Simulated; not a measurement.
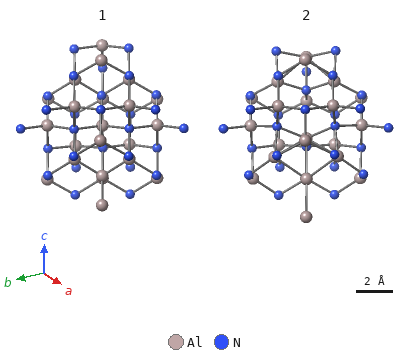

Two geometries of a defect cell of composition Al₄₉N₄₇ (cell charge −2), drawn at one scale. One is the start of a relaxation, the other its converged end. Style: ball-and-stick. Shown: the atoms within 5.0 Å of the atom that moves most (axes of the cell of the calculation (origin shifted)), from a free direction.

These are results of DFT, PBEsol, PAW, plane waves, not measurements. Set-up: plane-wave cutoff 420 eV; k-point mesh 1 × 1 × 1; mesh shifted by (0.25, 0.25, 0.25); no spin polarisation; atoms relaxed in a fixed cell; force threshold 0.03 eV/Å; at most 80 steps.

Q: Which geometry has the lower energy?

A: Structure 2 is the relaxed one. The largest move is that of an Al atom, 0.80 Å along −c. Largest moves by element: Al 0.80 Å, N 0.32 Å. The lattice vectors keep their values. Some distances before and after: Al–N 1.884 → 3.002 Å, Al–N 3.108 → 2.065 Å, Al–Al 3.130 → 2.544 Å, Al–Al 1.846 → 2.356 Å. New near contacts form, among them: Al–N (3.11 → 2.06 Å). Near contacts open, among them: Al–N (1.88 → 3.00 Å). Among the angles between lasting bonds that change: Al–N–Al 107.8° → 84.7°, Al–Al–N 109.0° → 90.8°, Al–Al–N 109.3° → 91.7°. After 15 accepted moves (16 points after the start) the energy has fallen by 9.237 eV per cell of the calculation. Largest force component: 10 eV/Å at the start, 0.021 eV/Å at the end. The line search rejected the trial step at point 13 of the run, counted from 0.

Limits of the set-up: the cell is charged, on a uniform background, and energies carry no finite-size correction.

The PBEsol relaxation behind this (96 atoms in its input) took 11 s (wall time) on one NVIDIA GB200 GPU, with 8 threads of Arm Neoverse V2. Launch command: `dft run in.yaml --threads 8 --pin off --max-ram 118750MiB --runs-dir r --events-out ev --progress --plain --backend cuda --devices 0, --max-vram 170GiB`. The host was shared with other jobs. The program was a development build.
